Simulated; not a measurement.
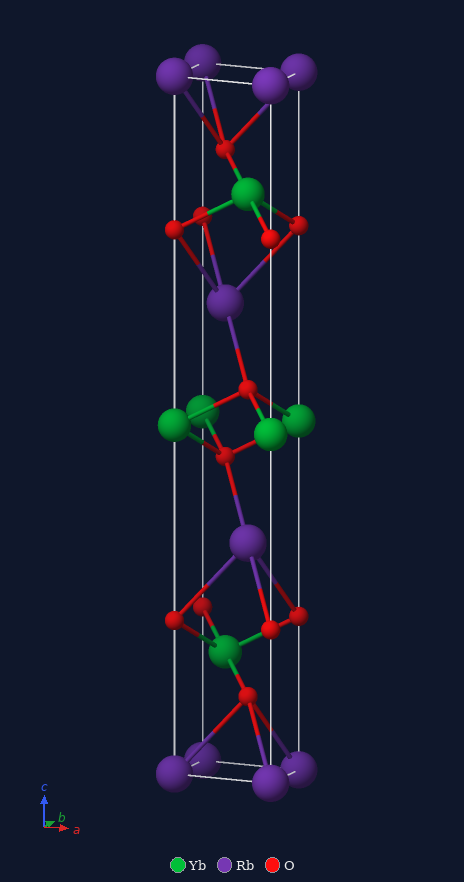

The image is a ball-and-stick drawing of a crystal, viewed slightly off an axis. The parallelepiped is the conventional unit cell. Cell: a = 3.57 Å, b = 3.57 Å, c = 19.23 Å, α = 90.00°, β = 90.00°, γ = 120.00°.

Where the cell comes from: a generated cell, made by putting these elements into a known structure type (the compound may or may not exist in this form). No relaxation was applied. A calculation with the program used it as input.

Question: Notes on the structure:

Answer: The solid is RbYbO2. Its lattice is rhombohedral (trigonal R), its space group R-3m (No. 166). Counting shared atoms by their share gives 3 Rb, 3 Yb, 6 O, or 12 atoms. Yb is coordinated by six O in a distorted octahedral arrangement at about 2.3 Å. Around each Rb lie six O at about 3.0 Å. O is coordinated by three Yb and three Rb in a distorted octahedral arrangement (about 2.3 Å to Yb, 3.0 Å to Rb). With all bonds counted the structure is a three-dimensional framework. Leaving out the bonds to Rb, what remains is YbO2 layers parallel to (001).

Run with DFT, PAW plane waves, PBE and these settings: E_cut = 420 eV, k-points about 0.36 Å⁻¹ apart, Fermi-Dirac smearing of 0.1 eV, collinear spins.

Question: Which atoms carry magnetic moments in this run, and how do they order?

Answer: The state reached is ferromagnetic. Sizes: Yb 0.8 μB; net moment 2.0 μB in the run's cell of 8 atoms.

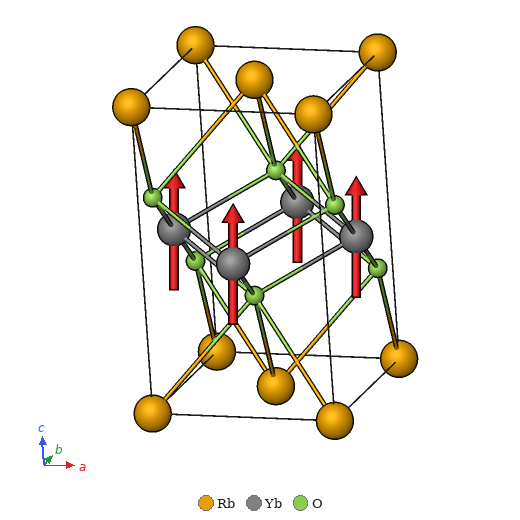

Site moments above 0.25 μB as arrows, small induced ones on non-metal atoms left out (red along the largest or up, blue against, purple across). The run's cell of 8 atoms is drawn in a reduced setting, so axes and origin can differ from the first picture.

Question: Is it conducting or gapped at this level?

Answer: No gap: in this calculation bands cross the Fermi level.

Question: What charge does Bader's analysis assign to each element?

Answer: Rb +0.77 e; Yb +1.96 e; O -1.37 e.

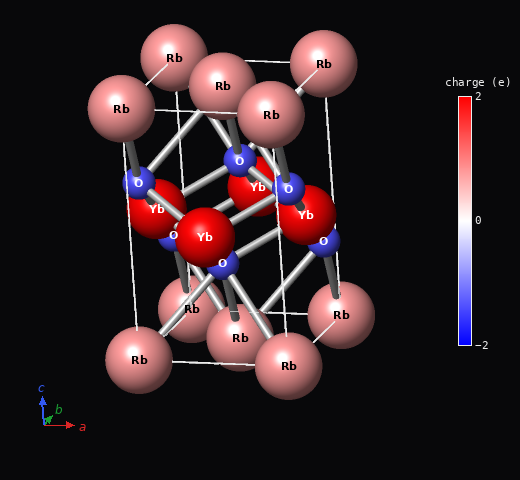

The atoms coloured by those charges. The run's cell of 8 atoms is drawn in a reduced setting, so axes and origin can differ from the first picture.

Question: Can this geometry be taken as optimised?

Answer: No. The largest force is 0.83 eV/Å, on O. The pressure is -1.5 GPa. The stress isn't hydrostatic: its largest component is 3.4 GPa in size.

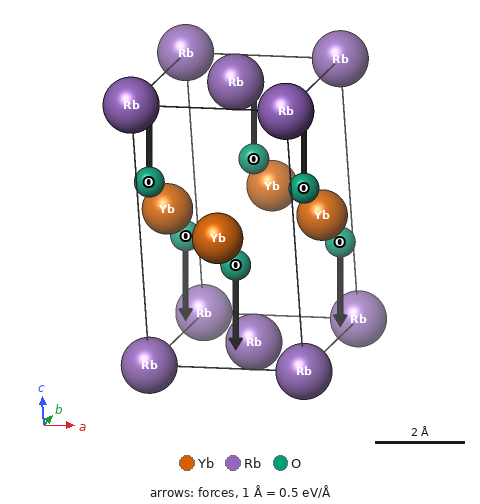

The forces as arrows. The run's cell of 8 atoms is drawn in a reduced setting, so axes and origin can differ from the first picture.

The run behind this (8 atoms in its input) took 1.9 min (wall time) on one thread (processor not recorded). The program was a development build.
